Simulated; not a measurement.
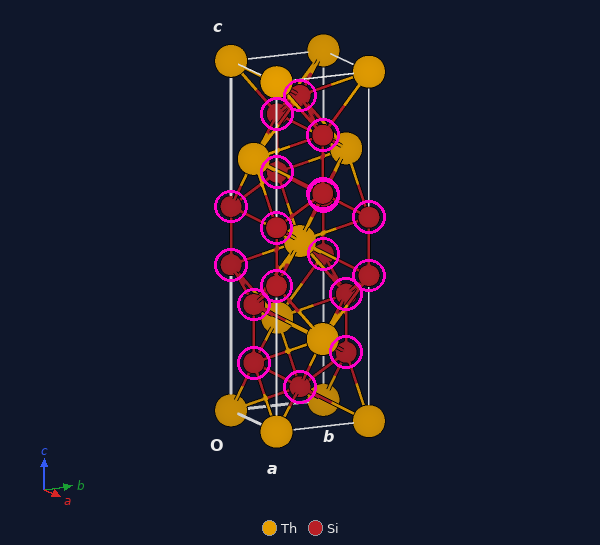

For ThSi2, the end point of a relaxation at fixed volume with the program, DFT PBE, scalar-relativistic, plane waves, PAW: one unit cell; the ringed atoms, with their copies on corners, edges and faces, form one crystallographic orbit. Geometry calculated from the standardised cell; symmetry tolerance 0.002 Å.

a = 4.135 Å, b = 4.135 Å, c = 14.421 Å, α = 90.00°, β = 90.00°, γ = 90.00°; space group I4₁/amd, No. 141, origin choice 1.

Question: Which Wyckoff position do the ringed atoms fill?

Answer: Si on 8e, site symmetry 2mm.: 32 operations a cell over 4 that keep the site give 8 atoms, with 1 free parameter.

Question: One of them lies at (0, 0, 5/12). List the coordinates of all.

Answer: (0, 0, 5/12); (1/2, 0, 1/6); (1/2, 0, 1/3); (1/2, 1/2, 1/12); (1/2, 1/2, 11/12); (0, 1/2, 2/3); (0, 1/2, 5/6); (0, 0, 7/12).

Timing: the PBE fixed-volume relaxation behind this (6 atoms in its input) took 6.5 s of wall time on 8 threads (processor not recorded). The program was a development build.
